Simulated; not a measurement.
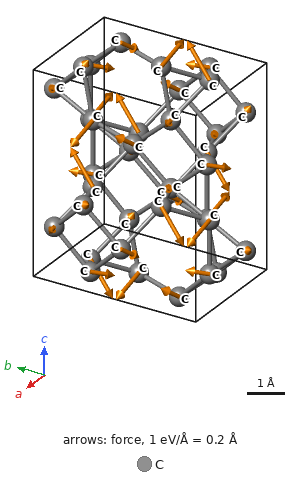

Starting geometry of crystalline C (a generated structure, set up in Immm) (coarse preliminary run) with the computed forces as orange arrows. The picture is a ball-and-stick view of the conventional cell (2 times the calculation's cell), seen from a free direction. Lengths and directions refer to the drawn axes.

Computed with DFT PBE, scalar-relativistic, plane waves, PAW. (plane-wave cutoff 420 eV; k-point mesh 6 × 6 × 6; occupations gaussian; smearing width 0.1 eV; no spin polarisation; cell and atoms relaxed; force threshold 0.04 eV/Å; at most 70 steps)

Q: Is this structure relaxed? If not, where do the atoms go?

A: It isn't relaxed: the largest force vector, on C atoms, is 6.25 eV/Å. The final displacements follow the starting forces only in part (cosine between the two patterns 0.82). The energy falls by 1593 meV per atom in 50 accepted moves (61 points after the start). The largest force component goes from 5.1 to 0.024 eV/Å. The pressure goes from 117.93 to 0.04 GPa. The line search rejected the trial steps at points 12, 15, 22, 37, 39, 54 of the run, counted from 0. At 5 points the geometry stayed and the basis and grid were re-selected for the new cell (energy shift of 136 meV per atom at most each time). The largest moves relative to the cell, 1.51 Å, are those of C atoms. Cell: a 3.675 → 3.339 Å (−9.1 %), b 5.191 → 10.355 Å (+99.5 %), c 6.322 → 10.374 Å (+64.1 %). Volume +197.4 %. Among the contacts that change: C–C 1.574 → 3.935 Å, C–C 2.121 → 4.445 Å, C–C 1.541 → 3.784 Å, C–C 2.087 → 1.446 Å. New near contacts form: C–C (2.09 → 1.45 Å), C–C (2.16 → 1.67 Å). Near contacts open: C–C (1.54 → 3.78 Å), C–C (1.57 → 3.94 Å). Among the angles between lasting bonds that change: C–C–C 82.0° → 91.7°, C–C–C 79.2° → 74.1°, C–C–C 131.0° → 135.9°. The space group stays Immm (No. 71). The run took 11 min on 1 thread of Arm Neoverse V1 (shared host), peak memory 0.54 GiB.
